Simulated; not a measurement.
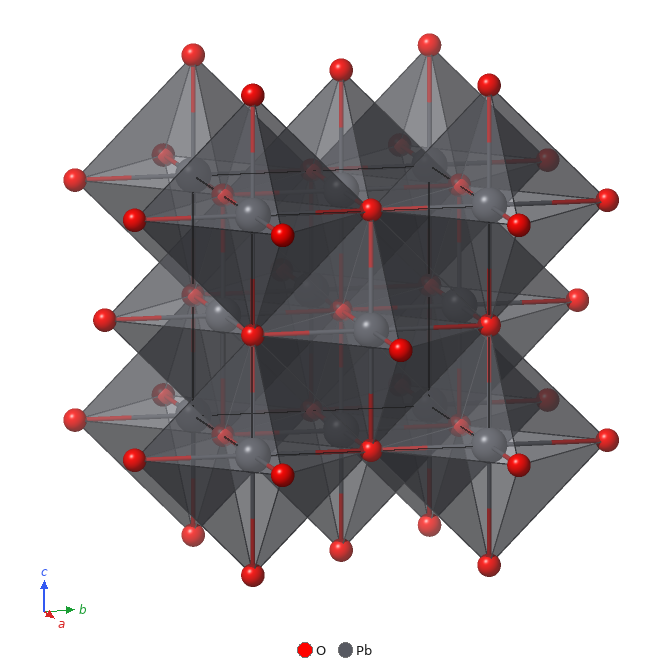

The image is a polyhedral drawing of a crystal, viewed slightly off an axis. One drawn cell (a repeat of the simulation cell) is framed, with atoms on its boundary repeated. Some neighbours outside the box are added.

PbO, a = 5.213 Å, b = 5.213 Å, c = 5.213 Å, α = 90.00°, β = 90.00°, γ = 89.82°. Strictly the space group is Immm (No. 71, within 0.01 Å). It is a distorted form of a face-centred cubic structure, space group Fm-3m (No. 225) within 0.25 Å: rock salt (NaCl type). The cell started as a structure type filled with these elements by a generator (whether the compound takes this form wasn't checked). The cell was then strained or its atoms displaced on purpose. The program was used for an electronic-structure calculation on it.

This one geometry was computed with an electronic-structure code (DFT, plane waves, PAW) at three levels of theory: r2SCAN, PBE and HSE06. It was relaxed with r2SCAN and then strained.

> Which level gives the highest pressure at this volume, and what does that say about its equilibrium volume?

Highest: PBE (2.7 GPa), which points to the largest equilibrium volume. Lowest, with the smallest volume: r2SCAN (0.0 GPa) and HSE06 (-0.4 GPa). Levels within 0.5 GPa of each other can't be told apart.

> How does the band gap change with the level of theory?

HSE06: a gap of 0.08 eV, indirect, though the smallest direct gap is only 3 meV larger; PBE: a gap of 0.16 eV, direct; r2SCAN: a gap of 0.26 eV, indirect.

> Collect the results in a table.

| level | cutoff (eV) | k-mesh of the run's cell | gap (eV) | pressure (GPa) |
| --- | --- | --- | --- | --- |
| r2SCAN | 500 | 8×8×8 | 0.26 | 0.0 |
| PBE | 420 | 8×8×8 | 0.16 | 2.7 |
| HSE06 | 420 | 6×6×6 | 0.08 | -0.4 |

Gaps are taken on the k-mesh, the band path or extra points of each run.

Wall-clock times with 2 atoms in the input: PBE single point, 2.7 s; r2SCAN single point, 4.7 s; HSE06 single point, 81 s. They ran on 4 threads (processor not recorded). Launch command: `dft run input.yaml --threads 4 --pin off --max-ram 3686MiB --backend cpu --events-out ev --progress --plain --runs-dir out`. This isn't a like-for-like benchmark. The program was a development build.
